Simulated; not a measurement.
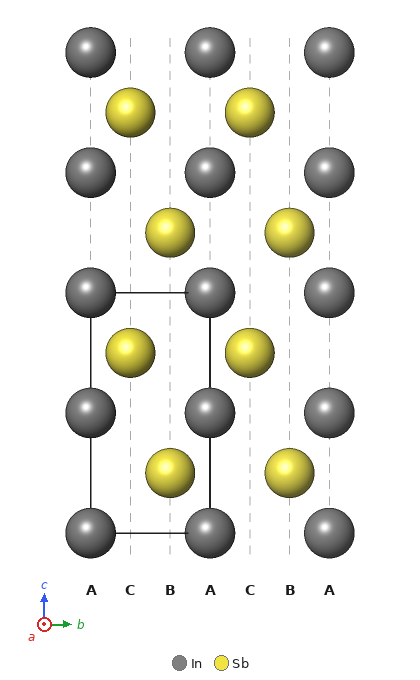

The picture looks along a close-packed row of the hexagonal mesh; c points upwards. The dashed lines mark the three columns A (0, 0), B (1/3, 2/3) and C (2/3, 1/3). The sequence starts with the first layer at or above the cell's origin.

InSb (space group P6_3/mmc, No. 194). Coordinates: the input geometry of an electronic-structure calculation (not necessarily at equilibrium); the starting structure was generated, so it need not be a known form of this composition.

**Read off the stacking sequence over one period.**

In(A) – Sb(B) – In(A) – Sb(C) (four layers in 7.37 Å).

**How are the Sb layers alone stacked?**

Sb layers alone: BC, the hexagonal close-packed type.

**Which positions between or in the Sb layers do the other atoms fill?**

In: two octahedral sites, counted in one hexagonal cell.

Heights of the layers:

```json
{"layer": "1", "atoms (column)": "In(A)", "height (Å)": "0.00", "to next (Å)": "1.84"}
{"layer": "2", "atoms (column)": "Sb(B)", "height (Å)": "1.84", "to next (Å)": "1.84"}
{"layer": "3", "atoms (column)": "In(A)", "height (Å)": "3.69", "to next (Å)": "1.84"}
{"layer": "4", "atoms (column)": "Sb(C)", "height (Å)": "5.53", "to next (Å)": "1.84"}
```

Cost: the PBE single point behind this (4 atoms in its input) needed 1.7 s of wall time on 4 threads of Arm Neoverse N1, with a peak memory of 0.44 GiB. Command: `dft run input.yaml --threads 4 --pin off --max-ram 3686MiB --backend cpu --events-out ev --progress --plain --runs-dir out`. The host was shared with other jobs. The program was a development build.
